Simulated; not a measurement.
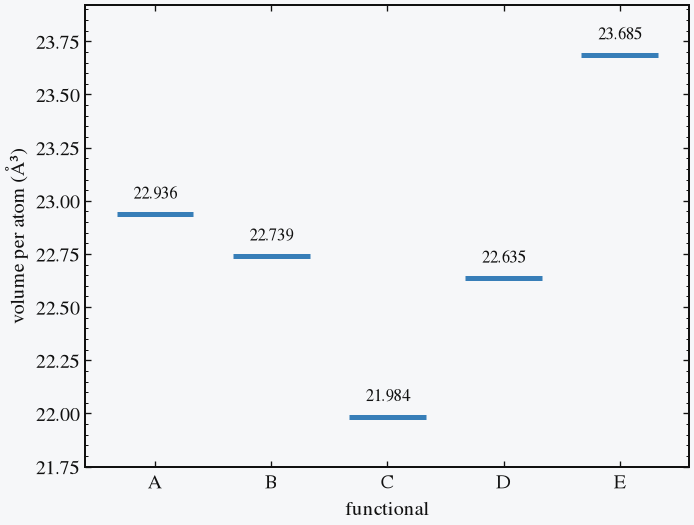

The picture above shows the volume per atom by functional for GaAs. The labels are replaced by letters. In alphabetical order the cases are: HSE06; LDA; PBE; PBEsol; r2SCAN.

How it was computed, with an electronic-structure code: relaxed lattice of one prototype by several density functionals, zero stress, symmetry kept, spin-unpolarised plane waves.

- prototype: zincblende
- atoms in cell: 2
- periodic directions: 3

**Which letter stands for which functional?**

A: HSE06 (22.9 Å³); B: r2SCAN (22.7 Å³); C: LDA (22.0 Å³); D: PBEsol (22.6 Å³); E: PBE (23.7 Å³).

Run times: 5 timed runs behind this (inputs of 2 atoms) took 2.7 to 46 s of wall time each (median 3.4 s), on 4 threads of Arm Neoverse V1. The hosts were shared with other jobs. The program was a development build.
